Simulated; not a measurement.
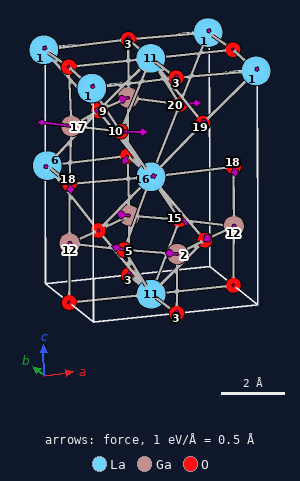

Starting geometry of crystalline LaGaO3 (built on the cubic perovskite type) with the computed forces as purple arrows. The picture is a ball-and-stick view of the cell of the calculation, seen slightly off an axis.

Case: shaken.

Theory: DFT, PBEsol, plane waves, PAW.

The input:
```yaml
crystal:
  lattice:
    - [3.8670254178, 3.9169733607, 0.0919945863]
    - [-3.8689205175, 3.9188684603, 0.0187576853]
    - [0.073236901, 0.1107522716, 7.7530564014]
  atoms:
    - { symbol: La, position: [-0.0068897789, 0.00157196, -0.0075693912] }
    - { symbol: Ga, position: [0.5128130109, 0.0062728234, 0.25028632] }
    - { symbol: O, position: [0.5064468994, 0.0017041841, -0.000907716] }
    - { symbol: O, position: [0.2486607017, 0.7505099642, 0.2482092007] }
    - { symbol: O, position: [0.2574752234, 0.2406153998, 0.24876718] }
    - { symbol: La, position: [0.0087103471, -0.0110995128, 0.5021883956] }
    - { symbol: Ga, position: [0.503782074, -0.0104547894, 0.7538923086] }
    - { symbol: O, position: [0.4979693475, -0.008968098, 0.507115605] }
    - { symbol: O, position: [0.2509319896, 0.7518418936, 0.7556593956] }
    - { symbol: O, position: [0.2418253163, 0.2586193343, 0.7487947898] }
    - { symbol: La, position: [0.4962318799, 0.4965577669, 0.0012727303] }
    - { symbol: Ga, position: [1.0016107283, 0.5027378785, 0.2514700621] }
    - { symbol: O, position: [0.9976644673, 0.4987414768, 0.0014168088] }
    - { symbol: O, position: [0.750755706, 0.2484090811, 0.2520278924] }
    - { symbol: O, position: [0.7452316003, 0.7551479055, 0.256850124] }
    - { symbol: La, position: [0.4957088385, 0.4944362373, 0.4995494674] }
    - { symbol: Ga, position: [1.0122999006, 0.4948010041, 0.7501332166] }
    - { symbol: O, position: [0.9998184845, 0.497192594, 0.504585001] }
    - { symbol: O, position: [0.7415586106, 0.250481497, 0.7487260499] }
    - { symbol: O, position: [0.7479174886, 0.7543953013, 0.7466651781] }
kpoints:
  mp_grid: { grid: [4, 4, 2] }
hamiltonian:
  xc: pbesol
scf:
  occupations: { method: fermi_dirac, width: 0.05 }
relax:
  f_tol: 0.01
  cell: {}
  max_steps: 120
```

**What follows when this structure is relaxed?**

It isn't relaxed: the largest force vector, on Ga17, is 2.33 eV/Å. The final displacements have little in common with the starting forces (cosine between the two patterns 0.17). O18 moves most relative to the cell: 0.41 Å roughly along +a. Largest moves by element: O 0.41 Å, La 0.22 Å, Ga 0.08 Å. The drawn cell changes as follows: a 5.505 → 5.501 Å (−0.1 %), b 5.507 → 5.497 Å (−0.2 %), c 7.754 → 7.766 Å (+0.2 %), α 89.6° → 90.0°, β 88.1° → 90.0°, γ 89.3° → 90.0°; the volume changes by −0.1 %. Near-neighbour distances that change, for instance: O10–La16 2.684 → 3.222 Å, La1–O19 2.731 → 3.222 Å, La1–O14 2.737 → 3.222 Å, La11–O20 2.768 → 3.222 Å. Bond angles that change, for instance: Ga2–O3–Ga7 178.6° → 156.2°, Ga12–O18–Ga17 177.6° → 156.2°, Ga7–O10–Ga17 178.6° → 157.7°. The space group (tolerance 0.01 Å) goes from P1 (No. 1) to Pnma (No. 62). After 7 accepted moves (9 points after the start) the energy has fallen by 79.1 meV per atom. Largest force component: 2.2 eV/Å at the start, 0.00055 eV/Å at the end. The pressure goes from −2.11 to 0.00 GPa. At 2 points the geometry stayed and the basis and grid were re-selected for the new cell (energy shift of 0.1 meV per atom at most each time).

Timing: the PBEsol relaxation behind this (20 atoms in its input) took 50 s on one NVIDIA H100 GPU, with 2 threads of AMD EPYC 7R13 (Zen 3). The host was shared with other jobs. The program was a development build.
